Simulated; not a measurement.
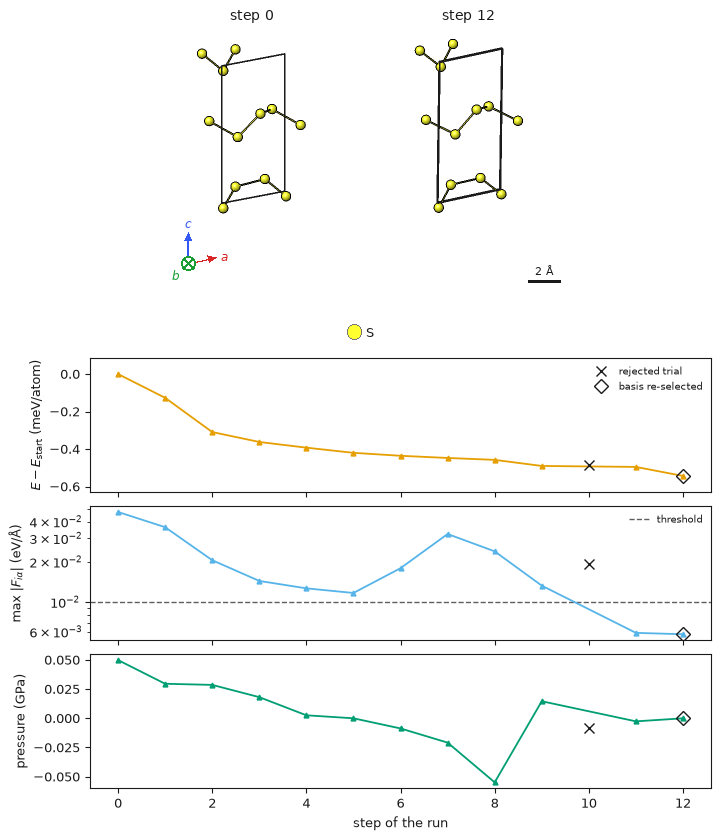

First and last geometry of a relaxation of a crystal of S (built on the random type), with the history of the run. The picture is a ball-and-stick view of the cell of the calculation, seen along the b axis.

Case: random cell without symmetry.

Theory: DFT PBE, scalar-relativistic, plane waves, PAW. Set-up: plane-wave cutoff 420 eV; k-point mesh 8 × 6 × 4; occupations gaussian; smearing width 0.02 eV; no spin polarisation; cell and atoms relaxed; force threshold 0.01 eV/Å; at most 80 steps.

**What do the curves and the structures tell?**

It converged. The largest moves relative to the cell, 0.13 Å, are those of S atoms. The drawn cell changes as follows: a 4.409 → 4.415 Å (+0.2 %), b 5.646 → 5.744 Å (+1.7 %), c 8.741 → 8.973 Å (+2.7 %), α 85.6° → 84.6°, β 78.3° → 76.1°, γ 67.1° → 67.4°; the volume changes by +3.9 %. The space group, which depends on the tolerance, stays P1 (No. 1). The energy falls by 0.5 meV per atom in 10 accepted moves (12 points after the start). Largest force component: 0.047 eV/Å at the start, 0.0057 eV/Å at the end. The pressure goes from 0.05 to 0.00 GPa. The line search rejected the trial step at point 10 of the run, counted from 0. The SCF was repeated once at an unchanged geometry on a basis and grid sized afresh for the cell, which shifted the energy by less than 0.05 meV per atom at most. The run took of the order of 9 core-minutes on a shared host.
